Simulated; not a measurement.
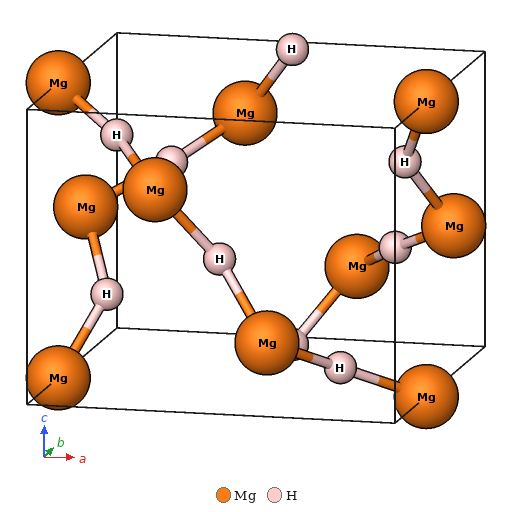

System: MgH₂, space group P4_122 (No. 91) (cell built by us, not taken from a database). The picture shows the conventional cell.

Input of the run:
```
crystal:
  lattice:
    - [6.7977421469, 0.0, 0.0]
    - [0.0, 6.7977421469, 0.0]
    - [0.0, 0.0, 5.4121406447]
  atoms:
    - { symbol: Mg, position: [0.347868422, 0.0, 0.75] }
    - { symbol: Mg, position: [0.652131578, 0.0, 0.25] }
    - { symbol: Mg, position: [0.0, 0.347868422, 0.0] }
    - { symbol: Mg, position: [0.0, 0.652131578, 0.5] }
    - { symbol: H, position: [0.5, 0.0950714308, 0.5] }
    - { symbol: H, position: [0.5, 0.9049285692, 0.0] }
    - { symbol: H, position: [0.1960678199, 0.1960678199, 0.875] }
    - { symbol: H, position: [0.1960678199, 0.8039321801, 0.625] }
    - { symbol: H, position: [0.8039321801, 0.1960678199, 0.125] }
    - { symbol: H, position: [0.8039321801, 0.8039321801, 0.375] }
    - { symbol: H, position: [0.9049285692, 0.5, 0.75] }
    - { symbol: H, position: [0.0950714308, 0.5, 0.25] }
basis:
  ecutwfc: 420
kpoints:
  mp_grid: { grid: [4, 4, 4] }
hamiltonian:
  xc: pbe
scf:
  occupations: { method: fixed }
output:
  eigenvalues: true
phonons:
  method: dfpt
  dielectric: true
  rigid_motions: translations
```

Launched with:
```bash
dft run input.yaml --threads 1 --pin off --max-ram 2560MiB --backend cpu --events-out ev --progress --plain --runs-dir out
```

Method: infrared-active and silent optical phonons at the zone centre of an insulator with atoms at rest in the given cell, intensity summed over the level, zero macroscopic field, imaginary frequencies are negative; PAW. Level: PBE, no spin polarisation.

- wave cutoff: 420 eV
- k mesh: 4×4×4
- occupations: fixed
- pressure: 0 GPa

Describe the result: the infrared spectrum of the zone-centre phonons.

Two modes are imaginary, the softest at 45.8i cm⁻¹, so the structure is dynamically unstable. The strongest infrared line is at 1575.0 cm⁻¹, followed by 1540.7 (59 % of it), 498.4 (46 % of it) and 489.9 (43 % of it).

| frequency (cm⁻¹) | degeneracy | infrared ((D/Å)²/amu) |
| --- | --- | --- |
| −45.8 | 1 | 0.028 |
| −25.8 | 1 | 0 |
| 144.5 | 1 | 0 |
| 151.2 | 1 | 0 |
| 160.8 | 1 | 0.105 |
| 183.5 | 2 | 1.48 |
| 236.0 | 2 | 0.183 |
| 280.6 | 1 | 0 |
| 352.0 | 1 | 0 |
| 382.1 | 1 | 0 |
| 409.9 | 1 | 0 |
| 413.2 | 2 | 0.846 |
| 489.9 | 2 | 53.2 |
| 498.4 | 1 | 57.3 |
| 598.3 | 2 | 18.7 |
| 615.4 | 1 | 0 |
| 737.7 | 1 | 0 |
| 743.6 | 1 | 0 |
| 791.4 | 2 | 35.7 |
| 1540.7 | 1 | 73.4 |
| 1541.6 | 1 | 0 |
| 1575.0 | 2 | 125 |
| 1640.5 | 1 | 8.82 |
| 1737.5 | 2 | 18.6 |
| 1766.0 | 1 | 0 |

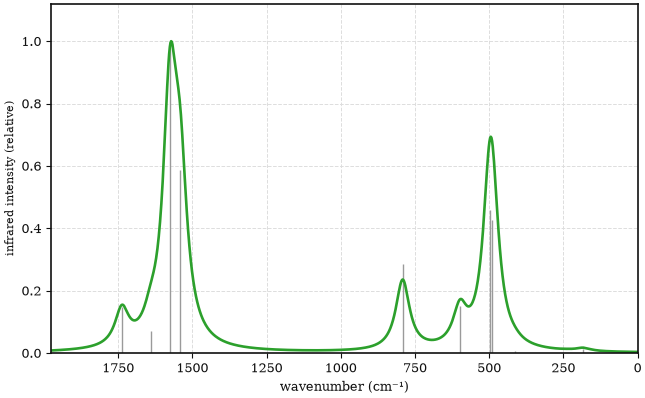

Lines are broadened by Lorentzians of 56 cm⁻¹ full width; the spectrum is scaled to its strongest line. These are zero-field (TO) frequencies; inactive modes don't show. Modes with imaginary frequency are left out of the spectrum.

The PBE phonon run behind this needed 6.1 min (wall time) on one thread of Arm Neoverse V1, with a peak memory of 1.3 GiB. The host was shared with other jobs. The program was a development build.
